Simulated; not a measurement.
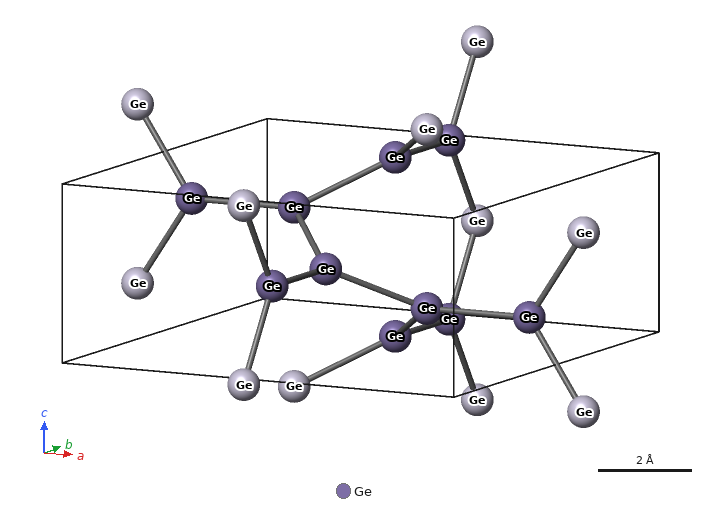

Drawn in the ball-and-stick manner and seen from a general direction. The edges of the conventional unit cell are marked. Periodic images bonded to atoms of the box are shown as well, in fainter colours.

Ge, space group P4_322 (No. 95), a = 9.53 Å, b = 9.53 Å, c = 3.91 Å, α = 90.00°, β = 90.00°, γ = 90.00°.

Method used: DFT PBE, scalar-relativistic, plane waves, PAW. It ran with an energy cutoff of 420 eV, k-point mesh 4×4×10, Gaussian smearing of 0.1 eV, no spin polarisation.

### Is the electronic structure metallic or gapped?

No gap: in this calculation bands cross the Fermi level.

### What is the computed pressure?

The computed pressure is 0.0 GPa, close to zero.

Origin of the cell: a structure type filled with this element by a generator (whether the element takes this form wasn't checked). Earlier steps of the study may have refined or changed the cell and positions. It was run through an electronic-structure code as a DFT input.

Cost: the PBE single point behind this (8 atoms in its input) needed 9.6 min (wall time) on one thread of Arm Neoverse V1, with a peak memory of 1.9 GiB. The host was shared with other jobs. The program was a development build.
